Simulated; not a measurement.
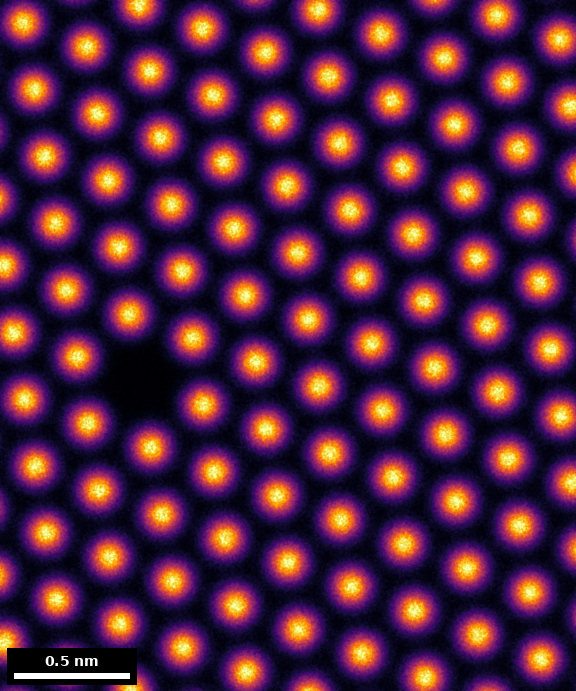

HAADF-like image of Ge (P6/mmm, No. 191) along [001]. Simulation: incoherent imaging, intensity Z^1.8 per atom, probe width 1.30 Å, thin sample. Shot noise was added.

The sample is 1 repeat (2.9 Å) thick. One point defect was put into the perfect crystal, without relaxing the atoms around it. Brightness is counted from the darkest point of the image. Host structure: the geometry relaxed with DFT, BLYP, plane waves (420 eV) with PAW, scalar-relativistic; the starting structure was generated, so it need not be a known form of this composition.

Q: Where is the defect (in Å from the left and the top edge), and what does its contrast suggest?

A: At about 6 Å from the left and 16 Å from the top. The column has all but vanished there, which points to a vacancy or a much lighter atom. The column holds 1 atom (Ge) through the sample, and one Ge atom is missing, so its peak vanishes.

The BLYP relaxation behind this (3 atoms in its input) took 40 s (wall time) on 2 threads of Arm Neoverse N1. The host was shared with other jobs. The program was a development build.
